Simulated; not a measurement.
# armchair GaN nanoribbon (N = 7, H edges): bands by functional and under strain

Wanted: the relaxed geometry and the bands of the armchair GaN nanoribbon (N = 7, H edges).

Method: DFT PBE, plane waves, PAW; relaxation of a wire's period, in the first sound run; inputs show where later runs differ.

**1. Starting point**

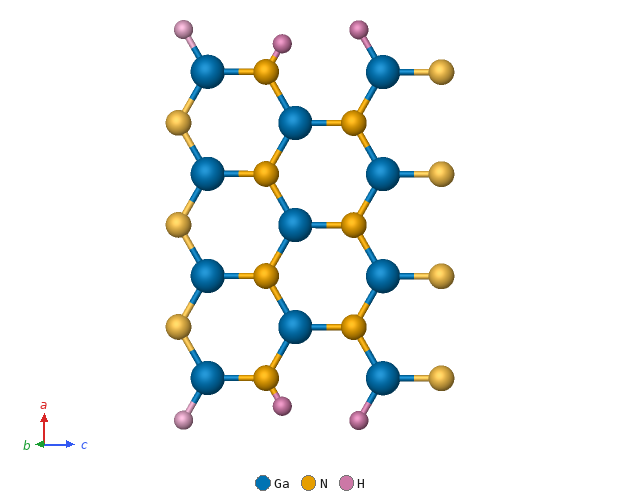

The starting structure, seen from the side, with the c axis across the page (gallium blue, nitrogen orange, hydrogen pink). Some periodic images of atoms are drawn too.

The cell holds 18 atoms: 7 Ga, 7 N and 4 H. Cell: a = 19.263 Å, b = 7.000 Å, c = 5.550 Å, α = 90.0°, β = 90.0°, γ = 90.0°. Vacuum lies along a and b. The structure's axis is c.

Structure file:

```xyz
18
Lattice="19.2630 0.0000 0.0000 0.0000 7.0000 0.0000 0.0000 0.0000 5.5500" Properties=species:S:1:pos:R:3
Ga    4.8250    3.5000    0.0000
Ga    8.0293    3.5000    0.0000
Ga   11.2336    3.5000    0.0000
Ga   14.4379    3.5000    0.0000
N     4.8250    3.5000    1.8500
N     8.0293    3.5000    1.8500
N    11.2336    3.5000    1.8500
N    14.4379    3.5000    1.8500
H     3.9417    3.5000    2.3600
H    15.3212    3.5000    2.3600
Ga    6.4272    3.5000    2.7750
Ga    9.6315    3.5000    2.7750
Ga   12.8358    3.5000    2.7750
N     6.4272    3.5000    4.6250
N     9.6315    3.5000    4.6250
N    12.8358    3.5000    4.6250
H     3.5000    3.5000    4.7850
H    15.7629    3.5000    4.7850
```

**2. The relaxed wire**

Band widths follow the bond lengths, so the wire is relaxed first. The atoms and the third cell vector are free; the box across stays fixed as vacuum. A Fermi-Dirac smearing is set since the result may be a metal. The pressure printed is a third of the stress's trace over the whole box, vacuum included; only the stress along the axis is relaxed.

Input file input.yaml:

```yaml
crystal:
  lattice:
    - [19.263, 0.0, 0.0]
    - [0.0, 7.0, 0.0]
    - [0.0, 0.0, 5.55]
  atoms:
    - { symbol: Ga, position: [0.250481175, 0.5, 0.0] }
    - { symbol: Ga, position: [0.416825669, 0.5, 0.0] }
    - { symbol: Ga, position: [0.583170163, 0.5, 0.0] }
    - { symbol: Ga, position: [0.749514658, 0.5, 0.0] }
    - { symbol: "N", position: [0.250481175, 0.5, 0.333333333] }
    - { symbol: "N", position: [0.416825669, 0.5, 0.333333333] }
    - { symbol: "N", position: [0.583170163, 0.5, 0.333333333] }
    - { symbol: "N", position: [0.749514658, 0.5, 0.333333333] }
    - { symbol: H, position: [0.204624044, 0.5, 0.425225225] }
    - { symbol: H, position: [0.795371788, 0.5, 0.425225225] }
    - { symbol: Ga, position: [0.333653422, 0.5, 0.5] }
    - { symbol: Ga, position: [0.499997916, 0.5, 0.5] }
    - { symbol: Ga, position: [0.66634241, 0.5, 0.5] }
    - { symbol: "N", position: [0.333653422, 0.5, 0.833333333] }
    - { symbol: "N", position: [0.499997916, 0.5, 0.833333333] }
    - { symbol: "N", position: [0.66634241, 0.5, 0.833333333] }
    - { symbol: H, position: [0.181695478, 0.5, 0.862162162] }
    - { symbol: H, position: [0.818300354, 0.5, 0.862162162] }
kpoints:
  mp_grid: { grid: [1, 1, 15] }
scf:
  occupations: { method: fermi_dirac, width: 0.05 }
hamiltonian:
  xc: pbe
relax:
  cell: { fix: [a, b, alpha, beta, gamma] }
  max_steps: 60
```

Started as:

```sh
$ dft run input.yaml --threads 8 --pin off --max-ram 16384MiB --backend cpu --events-out ev --progress --plain --runs-dir out
```

Numbers of over 12 decimals in the logs are rounded to 6 here.

Output:

```text
Engine: dft, aarch64-unknown-linux-gnu
Pseudopotentials: kind: paw
Pseudopotential: Ga, paw, valence charge 13, recommended cutoff 420 eV (normal), Ga.paw
Pseudopotential: N, paw, valence charge 5, recommended cutoff 420 eV (normal), N.paw
Pseudopotential: H, paw, valence charge 1, recommended cutoff 420 eV (normal), H.paw
Functional definition: PBE
  parameter kappa = 0.804
  parameter beta = 0.066725
  exchange = pbe_x(kappa = kappa, mu = beta*pi^2/3)
  correlation = pbe_c(beta = beta)
Crystal: 18 atoms, lattice volume = 748.368 Å³
Basis set: ecut = 420 eV, 14621 PW (Γ), exchange–correlation on 270×96×80 points (8 copies of the dense FFT grid, shifted against one another)
Bands: 83, of which v1, the nominal top of the filled ones, is band 65 counted from 1 (64 counted from 0)
Symmetry: 4 space group operations
Space group: Pmm2 (ITA 25), of the structure as read, at distance tolerance 9.1e-5 Å
k-points: 8 of 15 (time reversal used)
Non-local potential: Ga, projectors of the file, l = 0: 2, l = 1: 2, l = 2: 3, l = 3: 1
Non-local potential: N, projectors of the file, l = 0: 2, l = 1: 2, l = 2: 1
Non-local potential: H, projectors of the file, l = 0: 2, l = 1: 1
PAW form: soft (Blöchl's): semilocal exchange-correlation on the pseudo side does not see the compensation charge
PAW one-centre angular grid: Ga, 590 points (default); XC on 64 Gauss nodes
PAW one-centre angular grid: N, 110 points (default); XC on 64 Gauss nodes
PAW one-centre angular grid: H, 110 points (default); XC on 64 Gauss nodes
Initial density: superposition of atomic densities (neutral atoms: chi_scale 0, normalization atom), corrected by the library's trained network
Initial wavefunctions: pseudopotential atomic-orbital guess
Functional: x = pbe(κ = 0.804, μ = 0.219515), c = pbe(β = 0.066725)
SCF iter   1: F=—  HF=-29233.615276 eV  |F-HF|=—  |Δ(HF+E_count)|=         —  Δρ=2.17e-3  dr2=2.57e-2  ethr=1.77e-3  ⟨swp⟩=6.2  Hψ=2917  notcnv=0  defer=8
preconditioner: auto → Resta (q_TF=auto, 2.038 Å⁻¹)  ε∞=2.1  [insulator: Δε(μ)=2.558 eV  Ē_g=14.847 eV  σ=0.050 eV  W_gap=1.00  n_scr=102 (ndim 8)  ℏωp=15.5 eV  f_vac=0.633  D(μ)=0.00/eV (n_scr^D=0)  ε∞_Penn≈2.1  vacuum switching on, ρ_ref=1.6e-2 e/Å³]
SCF iter   2: F=—  HF=-29233.627610 eV  |F-HF|=—  |Δ(HF+E_count)|=   1.23e-2  Δρ=9.43e-4  dr2=5.50e-3  ethr=1.98e-5  ⟨swp⟩=2.0  Hψ=994  notcnv=0  defer=102
SCF iter   3: F=—  HF=-29233.632402 eV  |F-HF|=—  |Δ(HF+E_count)|=   4.79e-3  Δρ=5.18e-4  dr2=1.53e-3  ethr=4.23e-6  ⟨swp⟩=2.0  Hψ=848  notcnv=0  defer=102
SCF iter   4: F=—  HF=-29233.633149 eV  |F-HF|=—  |Δ(HF+E_count)|=   7.47e-4  Δρ=1.21e-4  dr2=1.25e-4  ethr=1.17e-6  ⟨swp⟩=2.0  Hψ=1122  notcnv=0  defer=102
SCF iter   5: F=—  HF=-29233.633150 eV  |F-HF|=—  |Δ(HF+E_count)|=   8.29e-7  Δρ=6.57e-5  dr2=3.58e-5  ethr=9.63e-8  ⟨swp⟩=2.0  Hψ=1080  notcnv=0  defer=102
SCF iter   6: F=—  HF=-29233.633046 eV  |F-HF|=—  |Δ(HF+E_count)|=   1.04e-4  Δρ=1.86e-5  dr2=2.18e-6  ethr=2.75e-8  ⟨swp⟩=2.0  Hψ=848  notcnv=0  defer=102
SCF iter   7: F=—  HF=-29233.633050 eV  |F-HF|=—  |Δ(HF+E_count)|=   3.99e-6  Δρ=7.67e-6  dr2=3.49e-7  ethr=1.68e-9  ⟨swp⟩=2.0  Hψ=1082  notcnv=0  defer=102
SCF iter   8: F=-29233.633050 eV  HF=-29233.633050 eV  |F-HF|=4.54e-8  |Δ(HF+E_count)|=   2.32e-7  Δρ=1.67e-6  dr2=1.61e-8  ethr=7.69e-11  ⟨swp⟩=5.0  Hψ=2320  notcnv=0
SCF 1 converged in 8 iterations: F = -29233.633050 eV  dr2 = 1.61e-8
  greatest PAW one-centre occupation: 0.996 electrons in one spin orbital (limit 2), on the Ga atom at site 0 (counted from 0), in its partial waves of l = 2
relax step   1: F+E_penalty+E_count = -29233.63305010 eV  Δ(F+E_penalty+E_count) = +0.000e0 eV  max|allowed force component| = 5.340e-1 eV/Å  Δτ_max = 0.0000 Å  P = +0.185 GPa  Ω = 748.368 Å³  fix = [a, b, alpha, beta, gamma]  reactions: a +0.165, b +0.208 GPa  (8 SCF iters, dr2 threshold 1.00e-7 eV, accepted)
Crystal: 18 atoms, lattice volume = 749.771 Å³
Basis set: ecut = 420 eV, 14633 PW (Γ), exchange–correlation on 270×96×80 points (8 copies of the dense FFT grid, shifted against one another)
Initial density: handed on by an earlier stage of this run
Initial wavefunctions: those handed on with the density
iter 1 solved again at ethr=6.38e-5 eV; its pass at ethr=3.10e-3 eV (dr2=8.29e-2 eV) is discarded
SCF iter   1: F=—  HF=-29233.741868 eV  |F-HF|=—  |Δ(HF+E_count)|=         —  Δρ=3.89e-3  dr2=8.51e-2  ethr=6.38e-5  ⟨swp⟩=3.5  Hψ=2799  notcnv=0
preconditioner: auto → Resta (q_TF=auto, 2.037 Å⁻¹)  ε∞=2.1  [insulator: Δε(μ)=2.616 eV  Ē_g=14.825 eV  σ=0.050 eV  W_gap=1.00  n_scr=102 (ndim 8)  ℏωp=15.5 eV  f_vac=0.633  D(μ)=0.00/eV (n_scr^D=0)  ε∞_Penn≈2.1  vacuum switching on, ρ_ref=1.6e-2 e/Å³]
SCF iter   2: F=—  HF=-29233.720115 eV  |F-HF|=—  |Δ(HF+E_count)|=   2.18e-2  Δρ=1.85e-3  dr2=1.34e-2  ethr=6.38e-5  ⟨swp⟩=2.8  Hψ=999  notcnv=0
SCF iter   3: F=—  HF=-29233.718886 eV  |F-HF|=—  |Δ(HF+E_count)|=   1.23e-3  Δρ=8.38e-4  dr2=5.24e-3  ethr=1.03e-5  ⟨swp⟩=2.1  Hψ=1180  notcnv=0
SCF iter   4: F=—  HF=-29233.717927 eV  |F-HF|=—  |Δ(HF+E_count)|=   9.59e-4  Δρ=2.39e-4  dr2=2.72e-4  ethr=4.03e-6  ⟨swp⟩=2.0  Hψ=1182  notcnv=0
SCF iter   5: F=—  HF=-29233.717849 eV  |F-HF|=—  |Δ(HF+E_count)|=   7.81e-5  Δρ=7.55e-5  dr2=3.49e-5  ethr=2.09e-7  ⟨swp⟩=2.0  Hψ=927  notcnv=0
SCF iter   6: F=—  HF=-29233.717851 eV  |F-HF|=—  |Δ(HF+E_count)|=   2.05e-6  Δρ=2.51e-5  dr2=3.99e-6  ethr=2.68e-8  ⟨swp⟩=2.0  Hψ=940  notcnv=0
SCF iter   7: F=-29233.717852 eV  HF=-29233.717851 eV  |F-HF|=1.00e-7  |Δ(HF+E_count)|=   8.76e-7  Δρ=8.69e-6  dr2=4.76e-7  ethr=1.38e-9  ⟨swp⟩=5.0  Hψ=2155  notcnv=0
SCF 2 converged in 7 iterations: F = -29233.717852 eV  dr2 = 4.76e-7
relax step   2: F+E_penalty+E_count = -29233.71785156 eV  Δ(F+E_penalty+E_count) = -8.480e-2 eV  max|allowed force component| = 2.389e-1 eV/Å  Δτ_max = 0.0544 Å  P = +0.088 GPa  Ω = 749.771 Å³  energy of the carried Pulay correction = -9.875e-4 eV  fix = [a, b, alpha, beta, gamma]  reactions: a +0.051, b +0.207 GPa  (7 SCF iters, dr2 threshold 1.80e-6 eV, accepted)
Crystal: 18 atoms, lattice volume = 750.997 Å³
Basis set: ecut = 420 eV, 14673 PW (Γ), exchange–correlation on 270×96×80 points (8 copies of the dense FFT grid, shifted against one another)
iter 1 solved again at ethr=1.21e-5 eV; its pass at ethr=3.10e-3 eV (dr2=1.58e-2 eV) is discarded
SCF iter   1: F=—  HF=-29233.729987 eV  |F-HF|=—  |Δ(HF+E_count)|=         —  Δρ=1.53e-3  dr2=1.36e-2  ethr=1.21e-5  ⟨swp⟩=2.5  Hψ=2577  notcnv=0
preconditioner: auto → Resta (q_TF=auto, 2.037 Å⁻¹)  ε∞=2.1  [insulator: Δε(μ)=2.617 eV  Ē_g=14.813 eV  σ=0.050 eV  W_gap=1.00  n_scr=102 (ndim 8)  ℏωp=15.4 eV  f_vac=0.632  D(μ)=0.00/eV (n_scr^D=0)  ε∞_Penn≈2.1  vacuum switching on, ρ_ref=1.6e-2 e/Å³]
SCF iter   2: F=—  HF=-29233.726571 eV  |F-HF|=—  |Δ(HF+E_count)|=   3.42e-3  Δρ=6.79e-4  dr2=1.92e-3  ethr=1.04e-5  ⟨swp⟩=2.0  Hψ=848  notcnv=0
SCF iter   3: F=—  HF=-29233.726460 eV  |F-HF|=—  |Δ(HF+E_count)|=   1.11e-4  Δρ=3.47e-4  dr2=9.06e-4  ethr=1.48e-6  ⟨swp⟩=2.2  Hψ=1184  notcnv=0
SCF iter   4: F=—  HF=-29233.726236 eV  |F-HF|=—  |Δ(HF+E_count)|=   2.25e-4  Δρ=9.36e-5  dr2=3.75e-5  ethr=6.97e-7  ⟨swp⟩=2.0  Hψ=1178  notcnv=0
SCF iter   5: F=—  HF=-29233.726244 eV  |F-HF|=—  |Δ(HF+E_count)|=   7.72e-6  Δρ=2.89e-5  dr2=5.85e-6  ethr=2.89e-8  ⟨swp⟩=2.0  Hψ=928  notcnv=0
SCF iter   6: F=-29233.726243 eV  HF=-29233.726244 eV  |F-HF|=5.60e-7  |Δ(HF+E_count)|=   4.80e-7  Δρ=1.21e-5  dr2=1.15e-6  ethr=1.38e-9  ⟨swp⟩=5.0  Hψ=2351  notcnv=0
SCF 3 converged in 6 iterations: F = -29233.726243 eV  dr2 = 1.15e-6
  greatest PAW one-centre occupation: 0.996 electrons in one spin orbital (limit 2), on the Ga atom at site 3 (counted from 0), in its partial waves of l = 2
relax step   3: F+E_penalty+E_count = -29233.72624344 eV  Δ(F+E_penalty+E_count) = -8.392e-3 eV  max|allowed force component| = 5.142e-2 eV/Å  Δτ_max = 0.0231 Å  P = +0.068 GPa  Ω = 750.997 Å³  energy of the carried Pulay correction = -1.848e-3 eV  fix = [a, b, alpha, beta, gamma]  reactions: a +0.025, b +0.206 GPa  (6 SCF iters, dr2 threshold 1.80e-6 eV, accepted)
[...]
relax step   4: F+E_penalty+E_count = -29233.72640643 eV  Δ(F+E_penalty+E_count) = -1.630e-4 eV  max|allowed force component| = 1.191e-2 eV/Å  Δτ_max = 0.0034 Å  P = +0.067 GPa  Ω = 751.207 Å³  energy of the carried Pulay correction = -1.996e-3 eV  fix = [a, b, alpha, beta, gamma]  reactions: a -0.002, b +0.205 GPa  (6 SCF iters, dr2 threshold 1.65e-7 eV, accepted)
[...]
relax step   5: F+E_penalty+E_count = -29233.72642811 eV  Δ(F+E_penalty+E_count) = -2.168e-5 eV  max|allowed force component| = 1.270e-3 eV/Å  Δτ_max = 0.0009 Å  P = +0.070 GPa  Ω = 751.196 Å³  energy of the carried Pulay correction = -1.988e-3 eV  fix = [a, b, alpha, beta, gamma]  reactions: a +0.004, b +0.205 GPa  (5 SCF iters, dr2 threshold 8.87e-9 eV, accepted)
Initial wavefunctions: pseudopotential atomic-orbital guess (no wavefunctions were taken with the density)
iter 1 solved again at ethr=8.35e-8 eV; its pass at ethr=3.10e-3 eV (dr2=1.09e-4 eV) is discarded
SCF iter   1: F=—  HF=-29233.724557 eV  |F-HF|=—  |Δ(HF+E_count)|=         —  Δρ=6.92e-5  dr2=9.49e-7  ethr=8.35e-8  ⟨swp⟩=4.1  Hψ=5128  notcnv=0
preconditioner: auto → Resta (q_TF=auto, 2.037 Å⁻¹)  ε∞=2.1  [insulator: Δε(μ)=2.625 eV  Ē_g=14.810 eV  σ=0.050 eV  W_gap=1.00  n_scr=102 (ndim 8)  ℏωp=15.4 eV  f_vac=0.632  D(μ)=0.00/eV (n_scr^D=0)  ε∞_Penn≈2.1  vacuum switching on, ρ_ref=1.6e-2 e/Å³]
SCF iter   2: F=—  HF=-29233.727144 eV  |F-HF|=—  |Δ(HF+E_count)|=   2.59e-3  Δρ=3.47e-5  dr2=2.55e-7  ethr=7.30e-10  ⟨swp⟩=3.0  Hψ=1277  notcnv=0
SCF iter   3: F=—  HF=-29233.728402 eV  |F-HF|=—  |Δ(HF+E_count)|=   1.26e-3  Δρ=6.58e-6  dr2=9.01e-8  ethr=1.96e-10  ⟨swp⟩=3.0  Hψ=1337  notcnv=0
SCF iter   4: F=—  HF=-29233.728455 eV  |F-HF|=—  |Δ(HF+E_count)|=   5.28e-5  Δρ=9.90e-7  dr2=4.86e-9  ethr=6.93e-11  ⟨swp⟩=2.8  Hψ=1199  notcnv=0
SCF iter   5: F=—  HF=-29233.728457 eV  |F-HF|=—  |Δ(HF+E_count)|=   2.30e-6  Δρ=3.58e-7  dr2=1.07e-9  ethr=3.74e-12  ⟨swp⟩=3.0  Hψ=1234  notcnv=0
SCF iter   6: F=—  HF=-29233.728457 eV  |F-HF|=—  |Δ(HF+E_count)|=   9.22e-8  Δρ=2.23e-7  dr2=4.58e-10  ethr=1.00e-12  ⟨swp⟩=2.0  Hψ=1176  notcnv=0
SCF iter   7: F=-29233.728457 eV  HF=-29233.728457 eV  |F-HF|=2.11e-10  |Δ(HF+E_count)|=   2.06e-9  Δρ=6.53e-8  dr2=3.39e-11  ethr=1.00e-12  ⟨swp⟩=3.4  Hψ=2242  notcnv=0
SCF 6 converged in 7 iterations: F = -29233.728457 eV  dr2 = 3.39e-11
relax step   6: F+E_penalty+E_count = -29233.72845704 eV  Δ(F+E_penalty+E_count) = -2.029e-3 eV  max|allowed force component| = 1.271e-3 eV/Å  Δτ_max = 0.0000 Å  P = +0.073 GPa  Ω = 751.196 Å³  fix = [a, b, alpha, beta, gamma]  reactions: a -0.000, b +0.218 GPa  stress off target by 1.70e-3 GPa on what of the cell is left free  SCF on the basis re-selected at this cell (its energy is not comparable with the rows above)  (7 SCF iters)
basis re-selected at this cell: Δ(F+E_penalty+E_count) = -2.029e-3 eV, ΔP = +0.003 GPa vs the last step (what re-selecting the basis moved, of the pressure what is left beyond the Pulay correction that the steps carried, after the strain that the cell walked since its last selection, with what the two solves' SCF thresholds leave and, on support functions, any second-order correction that the steps lacked; it is no m [...]
SCF converged after 7 iterations
Free energy (F): -29233.728457 eV
Harris-Foulkes:  -29233.728457 eV  (|F-HF|=2.11e-10)
Internal energy: -29233.728457 eV  (E = F + TS)
E sigma→0 (E₀):  -29233.728457 eV
Fermi energy:    -0.803885 eV
--- Per-component energies (eV) ---
  E_band       = -1516.333674
  E_kinetic    = 1767.530005
  E_local      = -48919.650869  (includes V_loc(G=0)·N_el)
  E_nonlocal   = 3313.152597
  E_hartree    = 23165.137931
  E_xc         = -929.306370
  E_vxc        = -972.353163  (∫ρ·V_xc dr)
  E_paw        = -14827.851660  (= ΣΔE_a)
  E_vpaw       = -3035.282690  (= ΣTr[D̂ρ^β])
  E_aug_tail   = -0.005315  (compensation charges beyond the density's cutoff)
  E_ewald      = 7197.265224
  E_smearing   = -0.000000  (= −TS)
  E_closure    = -0.000000  (closes the sum)
  Σ components = -29233.728457   (vs F -29233.728457, Δ=0.00e0)
--- Forces (eV/Å), atoms counted from 1 ---
  atom   1  Ga     0.00106667     0.00000000     0.00003869
  atom   2  Ga     0.00048799     0.00000000    -0.00021109
  atom   3  Ga    -0.00048799     0.00000000    -0.00021109
  atom   4  Ga    -0.00106667     0.00000000     0.00003869
  atom   5  N     -0.00039423     0.00000000    -0.00010847
  atom   6  N     -0.00058925     0.00000000     0.00016749
  atom   7  N      0.00058925     0.00000000     0.00016749
  atom   8  N      0.00039423     0.00000000    -0.00010847
  atom   9  H     -0.00045722     0.00000000    -0.00044907
  atom  10  H      0.00045722     0.00000000    -0.00044907
  atom  11  Ga     0.00127077     0.00000000     0.00072226
  atom  12  Ga     0.00000000     0.00000000    -0.00014070
  atom  13  Ga    -0.00127077     0.00000000     0.00072226
  atom  14  N     -0.00097638     0.00000000    -0.00008571
  atom  15  N      0.00000000     0.00000000     0.00018093
  atom  16  N      0.00097638     0.00000000    -0.00008571
  atom  17  H     -0.00024544     0.00000000    -0.00009438
  atom  18  H      0.00024544     0.00000000    -0.00009438
  max |Σ_I F_I| component: 3.40e-7 eV/Å
--- Stress (GPa, compression-positive) ---
       -0.000143       0.000000       0.000000
        0.000000       0.218088       0.000000
        0.000000       0.000000       0.001705
  P = ⅓ Tr σ = 0.0732 GPa (0.732 kbar)
--- Relaxed structure (5 steps of the walk, 5 accepted, 1 SCFs on fresh bases) ---
  F+E_penalty+E_count = -29233.72845704 eV   max|allowed force component| = 1.271e-3 eV/Å   (the final SCF, on the basis selected at the relaxed cell)
  cell:  # Å, volume = 751.1964 Å³
    - [19.263, 0.0, 0.0]
    - [0.0, 7.0, 0.0]
    - [0.0, 0.0, 5.570979]
  atoms:
    - { symbol: Ga, position: [0.248683, 0.5, -0.00311772] }
    - { symbol: Ga, position: [0.416566, 0.5, 0.00416363] }
    - { symbol: Ga, position: [0.583434, 0.5, 0.00416363] }
    - { symbol: Ga, position: [0.751317, 0.5, -0.00311772] }
    - { symbol: N, position: [0.253587, 0.5, 0.325445] }
    - { symbol: N, position: [0.416836, 0.5, 0.337028] }
    - { symbol: N, position: [0.583164, 0.5, 0.337028] }
    - { symbol: N, position: [0.746413, 0.5, 0.325445] }
    - { symbol: H, position: [0.207971, 0.5, 0.417847] }
    - { symbol: H, position: [0.792029, 0.5, 0.417847] }
    - { symbol: Ga, position: [0.333890, 0.5, 0.504932] }
    - { symbol: Ga, position: [0.5, 0.5, 0.504001] }
    - { symbol: Ga, position: [0.666110, 0.5, 0.504932] }
    - { symbol: N, position: [0.332992, 0.5, 0.837455] }
    - { symbol: N, position: [0.5, 0.5, 0.837257] }
    - { symbol: N, position: [0.667008, 0.5, 0.837455] }
    - { symbol: H, position: [0.178323, 0.5, 0.859673] }
    - { symbol: H, position: [0.821677, 0.5, 0.859673] }
```

It took 35 s on 8 threads of Arm Neoverse V2, shared host; peak memory 2.3 GiB; 4.2 min of CPU time.

The steps of the relaxation:

| step | energy less that of the first step (eV) | largest force component (eV/Å) | pressure (GPa) | volume (Å³) |
| --- | --- | --- | --- | --- |
| 1 | 0.0000 | 0.5340 | 0.18 | 748.37 |
| 2 | -0.0848 | 0.2389 | 0.09 | 749.77 |
| 3 | -0.0932 | 0.0514 | 0.07 | 751.00 |
| 4 | -0.0934 | 0.0119 | 0.07 | 751.21 |
| 5 | -0.0934 | 0.0013 | 0.07 | 751.20 |
| 6* | -0.0954 | 0.0013 | 0.07 | 751.20 |

Relaxation steps marked * repeat the geometry before them on a plane-wave basis chosen anew for their cell, so energy and pressure can jump there.

The run keeps the 4 symmetry operations that it works with, so distortions that break them were not tested.

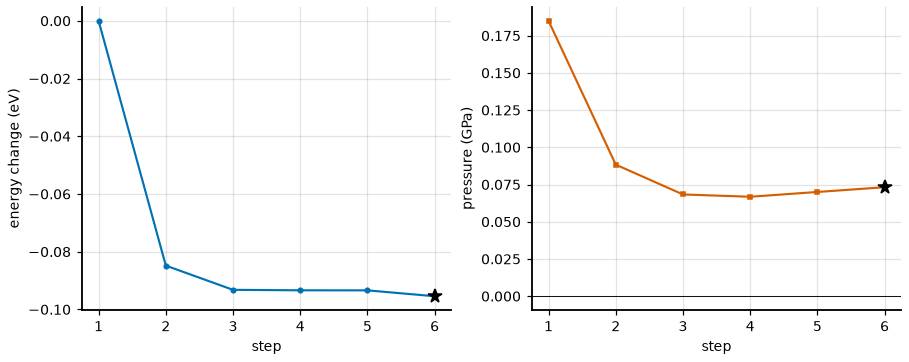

Energy and pressure along the relaxation. Stars mark steps on a basis chosen anew.

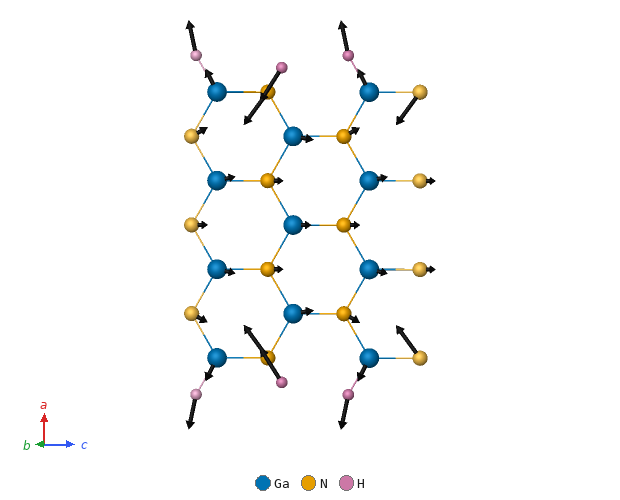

Displacements in the relaxation, exaggerated, measured against the changing cell; the longest in the cell stands for 0.08 Å. Some periodic images of atoms are drawn too.

```csv
cell as run,before,after,change
c (Å),5.550,5.571,+0.4 %
```

The atoms that moved most (Å, along periodic axes as changes of fractional coordinates times the final cell, across vacuum about the mean position):

```
atom      dx     dy      dz  length
  H9   0.064  0.000  -0.041   0.076
 H10  -0.064  0.000  -0.041   0.076
  N8  -0.060  0.000  -0.044   0.074
  N5   0.060  0.000  -0.044   0.074
 H18   0.065  0.000  -0.014   0.066
 H17  -0.065  0.000  -0.014   0.066
 Ga1  -0.035  0.000  -0.017   0.039
 Ga4   0.035  0.000  -0.017   0.039
```

The relaxed structure:

```cif
data_structure
_symmetry_space_group_name_H-M 'P 1'
_symmetry_Int_Tables_number 1
_cell_length_a 19.2630
_cell_length_b 7.0000
_cell_length_c 5.5710
_cell_angle_alpha 90.000
_cell_angle_beta 90.000
_cell_angle_gamma 90.000
_cell_volume 751.20
loop_
_atom_site_label
_atom_site_type_symbol
_atom_site_fract_x
_atom_site_fract_y
_atom_site_fract_z
_atom_site_occupancy
Ga1 Ga 0.24868 0.50000 0.99688 1
Ga2 Ga 0.41657 0.50000 0.00416 1
Ga3 Ga 0.58343 0.50000 0.00416 1
Ga4 Ga 0.75132 0.50000 0.99688 1
N5 N 0.25359 0.50000 0.32544 1
N6 N 0.41684 0.50000 0.33703 1
N7 N 0.58316 0.50000 0.33703 1
N8 N 0.74641 0.50000 0.32544 1
H9 H 0.20797 0.50000 0.41785 1
H10 H 0.79203 0.50000 0.41785 1
Ga11 Ga 0.33389 0.50000 0.50493 1
Ga12 Ga 0.50000 0.50000 0.50400 1
Ga13 Ga 0.66611 0.50000 0.50493 1
N14 N 0.33299 0.50000 0.83745 1
N15 N 0.50000 0.50000 0.83726 1
N16 N 0.66701 0.50000 0.83745 1
H17 H 0.17832 0.50000 0.85967 1
H18 H 0.82168 0.50000 0.85967 1
```

Numbers from this step:

```
cell length along the wire : 5.571 Å
```

The cell's length comes to 5.571 Å with spin left out.

(Part 1 of 4 ends here.)

[Logs are printed without paths, hosts, clocks, repeated set-up lines and the standing remarks that a program may print on its own settings, such as how far it seeks lower states.]

[Hosts, paths, dates, database ids (printed as entryN), source tags and the programs' standing remarks are cut or masked in the printed files.]
